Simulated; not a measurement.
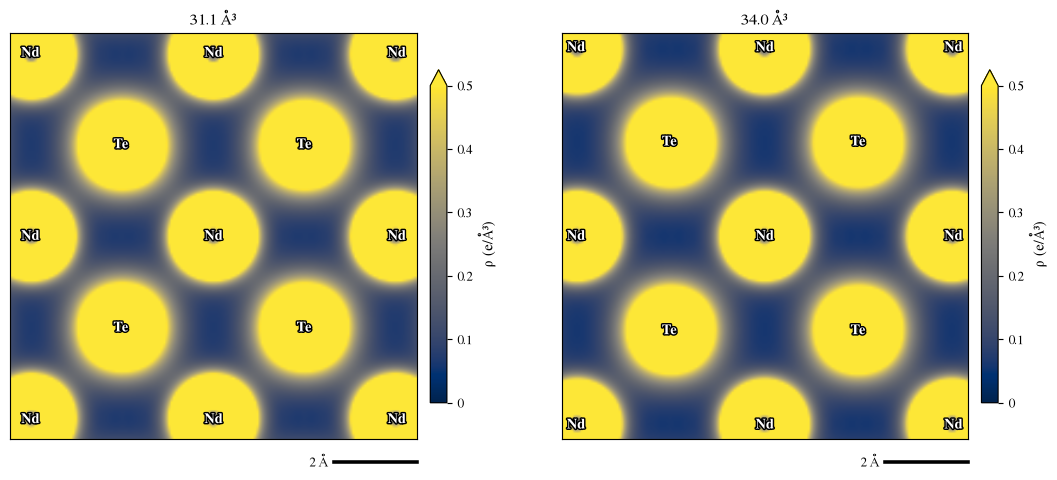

NdTe. The valence pseudo-density of cells scaled evenly to different volumes (given per atom above each panel), on the (011) plane of each (indices in the axes of the cell below), at one length scale and on one colour scale.

A generated structure, not necessarily the stable one; computed without spin polarisation; no Hubbard U on the f states and no spin–orbit coupling.

Method: DFT PBE, scalar-relativistic, plane waves, PAW; 4f electrons in the core of a trivalent norm-conserving potential.

The density is the valence pseudo-density of a pseudopotential calculation; it isn't the true density close to the nuclei.

The largest cell:

```
Nd Te
1.0
     0.00000    3.23903    3.23903
     3.23903    0.00000    3.23903
     3.23903    3.23903    0.00000
Nd Te
1 1
Direct
  0.50000 0.50000 0.50000
  0.00000 0.00000 0.00000
```

| volume (Å³/atom) | Nd–Te contact in the plane (Å) | ρ at its midpoint (e/Å³) | pressure (GPa) | 
| --- | --- | --- | --- |
| 31.10 | 3.145 | 0.212 | 1.9 | 
| 32.06 | 3.177 | ? | ? | 
| 33.98 | 3.239 | 0.184 | −3.0 | 

### Estimate the missing row, and compare with the calculation.

Over the known rows ln ρ falls by 1.51 per Å of Nd–Te distance (the line through the two), which gives 0.202 e/Å³ at 3.177 Å; the calculation gives 0.202 e/Å³. For the pressure, a straight line in volume between the neighbouring rows gives 0.3 GPa; the calculation gives 0.0.

Timing: 3 timed runs behind this (PBE single point; inputs of 2 atoms) took 4.3 to 6.5 s of wall time each, on one thread of AMD EPYC 9R45 (Zen 5). Launch command: `dft run input.yaml --threads 1 --pin off --max-ram 2816MiB --backend cpu --events-out ev --progress --plain --runs-dir out`. The hosts were shared, so the times are rough. The program was a development build.
